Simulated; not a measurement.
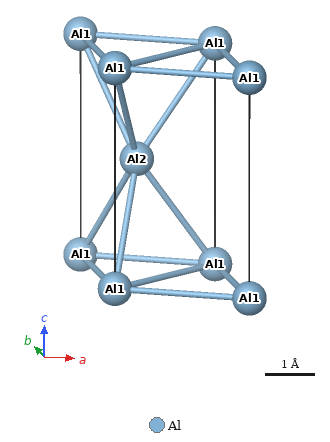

**Figure 1.** The input geometry (ball-and-stick view of the cell of the calculation, seen slightly off an axis; atoms are numbered from 1 in the order of the input). Near neighbours in the crystal (not all of them lie inside the picture): Al has 12 Al at 2.86 Å.

**Geometry relaxation of Al**

The run: geometry relaxation of Al (P6₃/mmc, 2 atoms in the cell). Method and program: DFT PBEsol, scalar-relativistic, plane waves, PAW, no spin polarisation.

The structure was built on a prototype by a generator; it need not be a known phase. Figures and captions count atoms from 1; the log counts them from 0 in places.

## Log
```
Engine: dft, x86_64-unknown-linux-gnu
Pseudopotentials: kind: paw
Pseudopotential: Al, paw, valence charge 3, recommended cutoff 420 eV (normal), Al.paw
Functional definition: PBEsol
  exchange = pbesol_x
  correlation = pbesol_c
Crystal: 2 atoms, lattice volume = 33.205 Å³
Basis set: ecut = 420 eV, 663 PW (Γ), exchange–correlation on 40×40×64 points (8 copies of the dense FFT grid, shifted against one another)
Bands: 7, of which v1, the nominal top of the filled ones, is band 3 counted from 1 (2 counted from 0)
Symmetry: 24 space group operations
Space group: P63/mmc (ITA 194), of the structure as read, at distance tolerance 3.2e-5 Å
k-points: 222 of 3240
Non-local potential: Al, projectors of the file, l = 0: 2, l = 1: 2, l = 2: 1
PAW form: soft (Blöchl's): semilocal exchange-correlation on the pseudo side does not see the compensation charge
PAW frozen core: Al, regenerated for the run's functional, and the local potential with it (the file was generated under x = pbe(κ = 0.804, μ = 0.2195149727645171), c = pbe(β = 0.06672455060314922))
PAW one-centre angular grid: Al, 110 points (default); XC on 64 Gauss nodes
Initial density: superposition of atomic densities (neutral atoms: chi_scale 0, normalization atom), corrected by the library's trained network
Initial wavefunctions: pseudopotential atomic-orbital guess
Functional: x = pbesol(κ = 0.804, μ = 0.12345679012345678), c = pbesol(β = 0.046)
SCF iter   1: F=—  HF=-1049.026638 eV  |F-HF|=—  |Δ(HF+E_count)|=         —  Δρ=1.96e-3  dr2=1.52e-3  ethr=1.77e-3  ⟨swp⟩=5.3  Hψ=12769  notcnv=0
preconditioner: auto → none  [metal: Δε(μ)=0.011 eV  Ē_g=8.920 eV  σ=0.100 eV  W_gap=0.06  n_scr=2 (ndim 8)  ℏωp=15.8 eV  f_vac=0.000  D(μ)=1.13/eV (n_scr^D=2)  sad-step TF]
SCF iter   2: F=—  HF=-1049.026420 eV  |F-HF|=—  |Δ(HF+E_count)|=   2.18e-4  Δρ=1.19e-3  dr2=5.73e-4  ethr=2.53e-5  ⟨swp⟩=1.0  Hψ=3336  notcnv=0
SCF iter   3: F=—  HF=-1049.026241 eV  |F-HF|=—  |Δ(HF+E_count)|=   1.79e-4  Δρ=4.13e-5  dr2=3.56e-7  ethr=9.55e-6  ⟨swp⟩=1.9  Hψ=2023  notcnv=0
SCF iter   4: F=—  HF=-1049.026212 eV  |F-HF|=—  |Δ(HF+E_count)|=   2.87e-5  Δρ=7.06e-6  dr2=1.53e-8  ethr=5.94e-9  ⟨swp⟩=2.1  Hψ=2190  notcnv=0
iter 5 did not close the SCF: its close was put off for the readings that it lacked (scf_convergence_deferred on its scf_iter line)
SCF iter   5: F=-1049.026212 eV  HF=-1049.026212 eV  |F-HF|=5.73e-11  |Δ(HF+E_count)|=   4.17e-9  Δρ=1.16e-6  dr2=2.55e-10  ethr=2.55e-10  ⟨swp⟩=1.7  Hψ=1858  notcnv=0
SCF iter   6: F=-1049.026212 eV  HF=-1049.026212 eV  |F-HF|=2.27e-13  |Δ(HF+E_count)|=  6.23e-11  Δρ=3.37e-8  dr2=3.69e-13  ethr=4.24e-12  ⟨swp⟩=4.2  Hψ=6890  notcnv=0
SCF 1 converged in 6 iterations: F = -1049.026212 eV  dr2 = 3.69e-13
  greatest PAW one-centre occupation: 0.456 electrons in one spin orbital (limit 2), on the Al atom at site 1 (counted from 0), in its partial waves of l = 0
relax step   1: F+E_penalty+E_count = -1049.02621203 eV  Δ(F+E_penalty+E_count) = +0.000e0 eV  max|allowed force component| = 2.313e-17 eV/Å  Δτ_max = 0.0000 Å  P = -1.324 GPa  Ω = 33.205 Å³  (6 SCF iters, accepted)
Crystal: 2 atoms, lattice volume = 32.514 Å³
Basis set: ecut = 420 eV, 627 PW (Γ), exchange–correlation on 40×40×64 points (8 copies of the dense FFT grid, shifted against one another)
Initial density: handed on by an earlier stage of this run
Initial wavefunctions: those handed on with the density
iter 1 solved again at ethr=1.60e-6 eV; its pass at ethr=3.10e-3 eV (dr2=9.61e-5 eV) is discarded
SCF iter   1: F=—  HF=-1049.028949 eV  |F-HF|=—  |Δ(HF+E_count)|=         —  Δρ=5.70e-4  dr2=1.14e-4  ethr=1.60e-6  ⟨swp⟩=2.1  Hψ=14572  notcnv=0
preconditioner: auto → none  [metal: Δε(μ)=0.023 eV  Ē_g=9.042 eV  σ=0.100 eV  W_gap=0.13  n_scr=2 (ndim 8)  ℏωp=16.0 eV  f_vac=0.000  D(μ)=1.10/eV (n_scr^D=2)]
SCF iter   2: F=—  HF=-1049.028828 eV  |F-HF|=—  |Δ(HF+E_count)|=   1.21e-4  Δρ=2.65e-4  dr2=2.44e-5  ethr=1.60e-6  ⟨swp⟩=1.0  Hψ=1555  notcnv=0
SCF iter   3: F=-1049.028798 eV  HF=-1049.028798 eV  |F-HF|=1.27e-9  |Δ(HF+E_count)|=   3.04e-5  Δρ=3.90e-6  dr2=2.21e-9  ethr=3.33e-9  ⟨swp⟩=7.1  Hψ=10258  notcnv=0
SCF 2 converged in 3 iterations: F = -1049.028798 eV  dr2 = 2.21e-9
relax step   2: F+E_penalty+E_count = -1049.02879757 eV  Δ(F+E_penalty+E_count) = -2.586e-3 eV  max|allowed force component| = 2.544e-17 eV/Å  Δτ_max = 0.0000 Å  P = +0.288 GPa  Ω = 32.514 Å³  energy of the carried Pulay correction = +2.599e-4 eV  (3 SCF iters, dr2 threshold 2.00e-7 eV, accepted)
Crystal: 2 atoms, lattice volume = 32.633 Å³
iter 1 solved again at ethr=5.91e-8 eV; its pass at ethr=3.10e-3 eV (dr2=3.55e-6 eV) is discarded
SCF iter   1: F=—  HF=-1049.028896 eV  |F-HF|=—  |Δ(HF+E_count)|=         —  Δρ=1.07e-4  dr2=4.09e-6  ethr=5.91e-8  ⟨swp⟩=2.1  Hψ=14016  notcnv=0
preconditioner: auto → none  [metal: Δε(μ)=0.020 eV  Ē_g=9.020 eV  σ=0.100 eV  W_gap=0.11  n_scr=2 (ndim 8)  ℏωp=15.9 eV  f_vac=0.000  D(μ)=1.10/eV (n_scr^D=2)]
SCF iter   2: F=—  HF=-1049.028871 eV  |F-HF|=—  |Δ(HF+E_count)|=   2.45e-5  Δρ=4.84e-5  dr2=8.19e-7  ethr=5.91e-8  ⟨swp⟩=1.0  Hψ=1554  notcnv=0
SCF iter   3: F=-1049.028870 eV  HF=-1049.028870 eV  |F-HF|=5.09e-10  |Δ(HF+E_count)|=   9.17e-7  Δρ=1.08e-6  dr2=3.14e-10  ethr=3.33e-9  ⟨swp⟩=7.7  Hψ=9686  notcnv=0
SCF 3 converged in 3 iterations: F = -1049.028870 eV  dr2 = 3.14e-10
relax step   3: F+E_penalty+E_count = -1049.02887012 eV  Δ(F+E_penalty+E_count) = -7.255e-5 eV  max|allowed force component| = 4.395e-17 eV/Å  Δτ_max = 0.0000 Å  P = -0.004 GPa  Ω = 32.633 Å³  energy of the carried Pulay correction = +2.143e-4 eV  (3 SCF iters, dr2 threshold 2.00e-7 eV, accepted)
Crystal: 2 atoms, lattice volume = 32.635 Å³
iter 1 solved again at ethr=1.70e-8 eV; its pass at ethr=3.10e-3 eV (dr2=1.02e-6 eV) is discarded
SCF iter   1: F=—  HF=-1049.028899 eV  |F-HF|=—  |Δ(HF+E_count)|=         —  Δρ=4.98e-5  dr2=1.01e-6  ethr=1.70e-8  ⟨swp⟩=1.9  Hψ=13581  notcnv=0
preconditioner: auto → none  [metal: Δε(μ)=0.016 eV  Ē_g=9.019 eV  σ=0.100 eV  W_gap=0.09  n_scr=2 (ndim 8)  ℏωp=15.9 eV  f_vac=0.000  D(μ)=1.09/eV (n_scr^D=2)]
SCF iter   2: F=—  HF=-1049.028878 eV  |F-HF|=—  |Δ(HF+E_count)|=   2.12e-5  Δρ=1.79e-5  dr2=1.29e-7  ethr=1.69e-8  ⟨swp⟩=1.1  Hψ=1594  notcnv=0
SCF iter   3: F=-1049.028878 eV  HF=-1049.028878 eV  |F-HF|=2.11e-11  |Δ(HF+E_count)|=   4.13e-8  Δρ=8.95e-7  dr2=1.99e-10  ethr=2.29e-10  ⟨swp⟩=5.0  Hψ=6799  notcnv=0
SCF 4 converged in 3 iterations: F = -1049.028878 eV  dr2 = 1.99e-10
relax step   4: F+E_penalty+E_count = -1049.02887793 eV  Δ(F+E_penalty+E_count) = -7.807e-6 eV  max|allowed force component| = 6.361e-18 eV/Å  Δτ_max = 0.0000 Å  P = -0.010 GPa  Ω = 32.635 Å³  energy of the carried Pulay correction = +2.130e-4 eV  (3 SCF iters, dr2 threshold 1.37e-8 eV, accepted)
Crystal: 2 atoms, lattice volume = 32.631 Å³
iter 1 solved again at ethr=5.10e-8 eV; its pass at ethr=3.10e-3 eV (dr2=3.06e-6 eV) is discarded
SCF iter   1: F=—  HF=-1049.028905 eV  |F-HF|=—  |Δ(HF+E_count)|=         —  Δρ=8.62e-5  dr2=3.03e-6  ethr=5.10e-8  ⟨swp⟩=1.9  Hψ=13583  notcnv=0
preconditioner: auto → none  [metal: Δε(μ)=0.012 eV  Ē_g=9.014 eV  σ=0.100 eV  W_gap=0.07  n_scr=2 (ndim 8)  ℏωp=15.9 eV  f_vac=0.000  D(μ)=1.07/eV (n_scr^D=2)]
SCF iter   2: F=—  HF=-1049.028884 eV  |F-HF|=—  |Δ(HF+E_count)|=   2.09e-5  Δρ=3.17e-5  dr2=4.04e-7  ethr=5.05e-8  ⟨swp⟩=1.0  Hψ=1554  notcnv=0
SCF iter   3: F=-1049.028884 eV  HF=-1049.028884 eV  |F-HF|=4.48e-11  |Δ(HF+E_count)|=   1.30e-7  Δρ=1.30e-6  dr2=3.62e-10  ethr=1.24e-10  ⟨swp⟩=5.3  Hψ=6968  notcnv=0
SCF 5 converged in 3 iterations: F = -1049.028884 eV  dr2 = 3.62e-10
relax step   5: F+E_penalty+E_count = -1049.02888406 eV  Δ(F+E_penalty+E_count) = -6.137e-6 eV  max|allowed force component| = 1.099e-17 eV/Å  Δτ_max = 0.0000 Å  P = -0.001 GPa  Ω = 32.631 Å³  energy of the carried Pulay correction = +2.140e-4 eV  (3 SCF iters, dr2 threshold 7.45e-9 eV, accepted)
Initial wavefunctions: pseudopotential atomic-orbital guess (no wavefunctions were taken with the density)
iter 1 solved again at ethr=1.99e-9 eV; its pass at ethr=3.10e-3 eV (dr2=1.19e-7 eV) is discarded
SCF iter   1: F=—  HF=-1049.028710 eV  |F-HF|=—  |Δ(HF+E_count)|=         —  Δρ=1.32e-5  dr2=6.15e-9  ethr=1.99e-9  ⟨swp⟩=3.2  Hψ=17910  notcnv=0
preconditioner: auto → none  [metal: Δε(μ)=0.013 eV  Ē_g=9.014 eV  σ=0.100 eV  W_gap=0.07  n_scr=2 (ndim 8)  ℏωp=15.9 eV  f_vac=0.000  D(μ)=1.07/eV (n_scr^D=2)]
SCF iter   2: F=—  HF=-1049.028690 eV  |F-HF|=—  |Δ(HF+E_count)|=   2.01e-5  Δρ=6.48e-6  dr2=1.47e-9  ethr=1.03e-10  ⟨swp⟩=2.0  Hψ=2252  notcnv=0
SCF iter   3: F=—  HF=-1049.028690 eV  |F-HF|=—  |Δ(HF+E_count)|=   3.37e-9  Δρ=1.08e-6  dr2=8.05e-11  ethr=2.45e-11  ⟨swp⟩=2.0  Hψ=2225  notcnv=0
SCF iter   4: F=-1049.028690 eV  HF=-1049.028690 eV  |F-HF|=2.73e-12  |Δ(HF+E_count)|=  9.78e-11  Δρ=2.32e-7  dr2=1.48e-11  ethr=1.00e-12  ⟨swp⟩=4.7  Hψ=5111  notcnv=0
SCF 6 converged in 4 iterations: F = -1049.028690 eV  dr2 = 1.48e-11
relax step   6: F+E_penalty+E_count = -1049.02869018 eV  Δ(F+E_penalty+E_count) = +1.939e-4 eV  max|allowed force component| = 1.330e-17 eV/Å  Δτ_max = 0.0000 Å  P = -0.012 GPa  Ω = 32.631 Å³  stress off target by 1.62e-2 GPa  SCF on the basis re-selected at this cell (its energy is not comparable with the rows above)  (4 SCF iters)
```

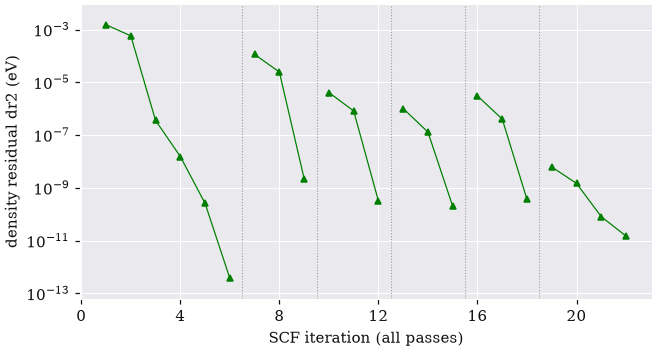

**Figure 2.** Convergence of the self-consistent field: density residual dr2 against the SCF iteration. The dotted lines part the SCF passes of the relaxation: geometry steps, rejected trials and re-solves on a re-selected basis. The 6 passes take 3 to 6 iterations each, 22 in all.

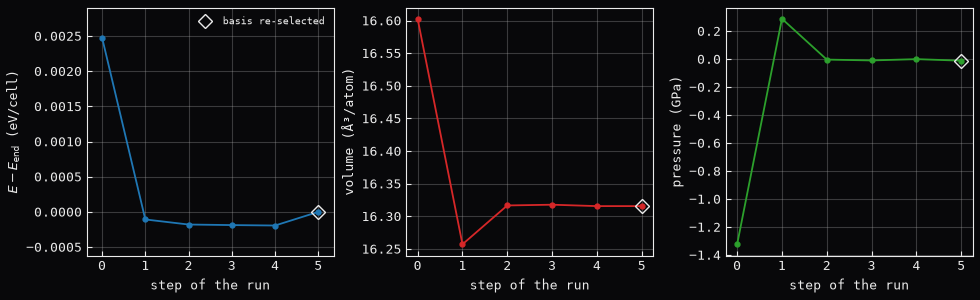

**Figure 3.** Progress of the relaxation, step by step (the first geometry is step 0 here and step 1 in the log).

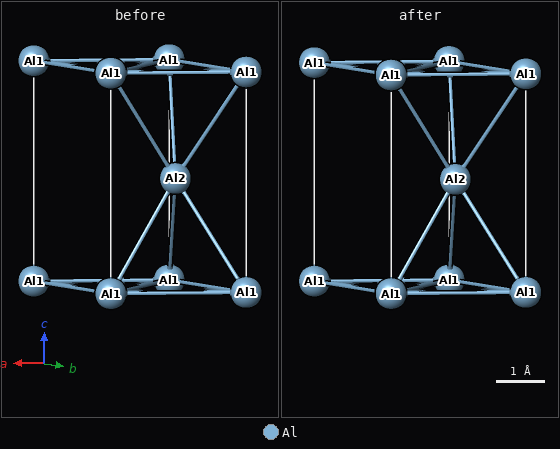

**Figure 4.** Before (left) and after (right) the relaxation, at one scale (ball-and-stick view of the cell of the calculation, seen at an oblique angle). The atoms keep their places relative to the cell (all moves are under 0.005 Å). The volume changes by −1.7 %, with a = b 2.864 → 2.851 Å (−0.4 %), c 4.676 → 4.636 Å (−0.9 %). Among the contacts that change: Al1–Al2 2.864 → 2.843 Å, Al1–Al1 2.864 → 2.851 Å. The space group stays P6_3/mmc (No. 194). The energy falls by 2.7 meV per cell of the calculation in 4 geometry steps. All forces vanish by symmetry, so only the cell relaxes. Pressure: −1.32 GPa at the start and −0.01 GPa at the end. A last SCF at the same geometry on a re-selected plane-wave basis shifts the energy by +0.2 meV per cell of the calculation. (Atoms are counted from 1 in the order of the input.)

```
basis re-selected at this cell: Δ(F+E_penalty+E_count) = +1.939e-4 eV, ΔP = -0.011 GPa vs the last step (what re-selecting the basis moved, of the pressure what is left beyond the Pulay correction that the steps carried, after the strain that the cell walked since its last selection, with what the two solves' SCF thresholds leave and, on support functions, any second-order correction that the steps lacked; it is no measure of the basis error at this ecutwfc). This SCF's stress stands 1.62e-2 GPa from its target on what of the cell is left free (relax.cell.stress_tol is 5.00e-2 GPa) and its largest allowed force component is 1.33e-17 eV/Å (relax.f_tol is 5.00e-3 eV/Å): within both
SCF converged after 4 iterations
Free energy (F): -1049.028690 eV
Harris-Foulkes:  -1049.028690 eV  (|F-HF|=2.73e-12)
Internal energy: -1049.023350 eV  (E = F + TS)
E sigma→0 (E₀):  -1049.026020 eV
Entropy (-TS):   -0.005340 eV (-2.670 meV/atom)
Fermi energy:    8.006387 eV
--- Per-component energies (eV) ---
  E_band       = 21.360485
  E_kinetic    = 45.931830
  E_local      = 19.861401  (includes V_loc(G=0)·N_el)
  E_nonlocal   = 20.904479
  E_hartree    = 0.197177
  E_xc         = -78.944847
  E_vxc        = -58.481435  (∫ρ·V_xc dr)
  E_paw        = -909.436244  (= ΣΔE_a)
  E_vpaw       = -7.250139  (= ΣTr[D̂ρ^β])
  E_aug_tail   = -0.000005  (compensation charges beyond the density's cutoff)
  E_ewald      = -147.575420
  E_core_change = 0.038278  (= ΣΔE_core)
  E_smearing   = -0.005340  (= −TS)
  E_closure    = 0.000000  (closes the sum)
  Σ components = -1049.028690   (vs F -1049.028690, Δ=0.00e0)
--- Forces (eV/Å), atoms counted from 1 ---
  atom   1  Al    -0.00000000    -0.00000000    -0.00000000
  atom   2  Al     0.00000000     0.00000000     0.00000000
  max |Σ_I F_I| component: 2.31e-18 eV/Å
--- Stress (GPa, compression-positive) ---
       -0.016210       0.000000       0.000000
        0.000000      -0.016210       0.000000
        0.000000       0.000000      -0.002877
  P = ⅓ Tr σ = -0.0118 GPa (-0.118 kbar)
--- Band table (eV; the first three rows and the last of 222) ---
  k-point 0: bands = ["-3.2016", "3.3944", "3.6550", "18.5580", "18.5580", "18.9234", "18.9234"]
  k-point 1: bands = ["-3.1328", "2.2633", "4.9066", "18.6107", "18.6107", "18.9817", "18.9817"]
  k-point 2: bands = ["-2.9266", "1.1350", "6.3961", "17.3835", "18.7682", "18.7682", "19.1547"]
  k-point 221: bands = ["5.6280", "5.6280", "6.4161", "6.4161", "6.9803", "6.9803", "18.2105"]
--- Relaxed structure (5 steps of the walk, 5 accepted, 1 SCFs on fresh bases) ---
  F+E_penalty+E_count = -1049.02869018 eV   max|allowed force component| = 1.330e-17 eV/Å   (the final SCF, on the basis selected at the relaxed cell)
  cell:  # Å, volume = 32.6312 Å³
    - [2.8507880357539124, -2.873929021543071e-7, 5.490587076289409e-33]
    - [-1.4253937689874017, 2.4688550034640797, 6.228236036367897e-34]
    - [8.966090768584557e-33, 6.350980961080727e-33, 4.636305978604833]
  atoms:
    - { symbol: Al, position: [3.2381505022763835e-17, -2.3129646415289143e-17, 9.495567745759799e-66] }
    - { symbol: Al, position: [0.33333333333333337, 0.6666666666666666, 0.5] }
```

## Trajectory as extended XYZ (Å, eV, eV/Å), 6 frames, from step=1 to step=6
```
2
Lattice="2.8635 0.0000 0.0000 -1.4318 2.4799 0.0000 0.0000 0.0000 4.6761" Properties=species:S:1:pos:R:3:forces:R:3 step=1 energy=-1049.02621 pressure_GPa=-1.32
Al    0.0000    0.0000    0.0000    0.0000   0.0000   0.0000
Al    0.0000    1.6532    2.3380    0.0000   0.0000   0.0000
2
Lattice="2.8446 0.0000 0.0000 -1.4223 2.4635 0.0000 0.0000 0.0000 4.6397" Properties=species:S:1:pos:R:3:forces:R:3 step=2 energy=-1049.02880 pressure_GPa=0.29
Al    0.0000    0.0000    0.0000    0.0000   0.0000   0.0000
Al    0.0000    1.6423    2.3199    0.0000   0.0000   0.0000
2
Lattice="2.8488 0.0000 0.0000 -1.4244 2.4672 0.0000 0.0000 0.0000 4.6430" Properties=species:S:1:pos:R:3:forces:R:3 step=3 energy=-1049.02887 pressure_GPa=-0.00
Al    0.0000    0.0000    0.0000    0.0000   0.0000   0.0000
Al    0.0000    1.6448    2.3215    0.0000   0.0000   0.0000
2
Lattice="2.8496 0.0000 0.0000 -1.4248 2.4678 0.0000 0.0000 0.0000 4.6407" Properties=species:S:1:pos:R:3:forces:R:3 step=4 energy=-1049.02888 pressure_GPa=-0.01
Al    0.0000    0.0000    0.0000    0.0000   0.0000   0.0000
Al    0.0000    1.6452    2.3204    0.0000   0.0000   0.0000
2
Lattice="2.8508 0.0000 0.0000 -1.4254 2.4689 0.0000 0.0000 0.0000 4.6363" Properties=species:S:1:pos:R:3:forces:R:3 step=5 energy=-1049.02888 pressure_GPa=-0.00
Al    0.0000    0.0000    0.0000    0.0000   0.0000   0.0000
Al    0.0000    1.6459    2.3182    0.0000   0.0000   0.0000
2
Lattice="2.8508 0.0000 0.0000 -1.4254 2.4689 0.0000 0.0000 0.0000 4.6363" Properties=species:S:1:pos:R:3:forces:R:3 step=6 energy=-1049.02869 pressure_GPa=-0.01
Al    0.0000    0.0000    0.0000    0.0000   0.0000   0.0000
Al    0.0000    1.6459    2.3182    0.0000   0.0000   0.0000
```

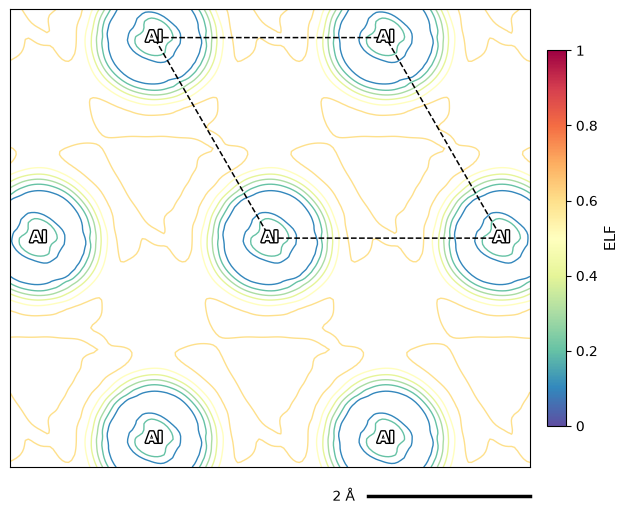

**Figure 5.** Electron localisation function on the (001) plane of the conventional cell. The plane passes through Al nuclei. Al–Al (2.85 Å): the ELF is about 0.60 at the midpoint (metallic bonding. The fields are those of the smooth PAW valence density.

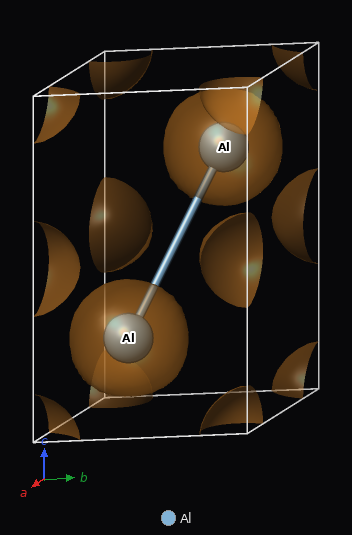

**Figure 6.** Isosurface of the ELF at 0.4 (orange), seen slightly off an axis. Only the valence region is drawn (cores and ρ < 0.01 e/Å³ removed). Sticks mark near contacts. The outline is the cell set on symmetry axes. Values along some short contacts: Al–Al (2.84 Å): the ELF peaks at about 0.65 between the atoms.

This output came from the following input.

## Input
```yaml
crystal:
  lattice:
    - [2.863507, 0.0, 0.0]
    - [-1.431753, 2.47987, 0.0]
    - [0.0, 0.0, 4.676087]
  atoms:
    - { symbol: Al, position: [0.0, 0.0, 0.0] }
    - { symbol: Al, position: [0.33333333, 0.66666667, 0.5] }
basis:
  ecutwfc: 420
kpoints:
  mp_grid: { grid: [18, 18, 10] }
hamiltonian:
  xc: pbesol
scf:
  occupations: { method: gaussian, width: 0.1 }
output:
  forces: true
  stress: true
  eigenvalues: true
  write_density: true
  write_potential: true
  elf: true
  volumetric_format: npy
relax:
  adjacent_minimum: "off"
  f_tol: 0.005
  max_steps: 80
  cell: { stress_tol: 0.05 }
```

Run as:
```bash
dft run input.yaml --threads 1 --pin off --max-ram 2560MiB --backend cpu --events-out ev --progress --plain --runs-dir out
```

## Key numbers

| quantity | value |
| --- | --- |
| outcome | converged |
| space group (tolerance 0.01 Å) | P6₃/mmc (194) |
| electrons treated | 6 |
| free energy | −1049.0287 eV |
| Fermi energy | 8.006 eV |
| gap on the k-point mesh | none (metallic) |
| pressure | −0.01 GPa |
| final volume | 32.63 Å³ |
| largest force (length of the vector) at the end | under 0.001 eV/Å |
| final cell | a = 2.851 Å, b = 2.851 Å, c = 4.636 Å, α = 90.00°, β = 90.00°, γ = 120.00° |
| hardware | 1 thread of Intel Xeon (Granite Rapids), 128 GiB of memory available, shared host |
| wall time | 11 s |
| peak memory | 0.41 GiB |
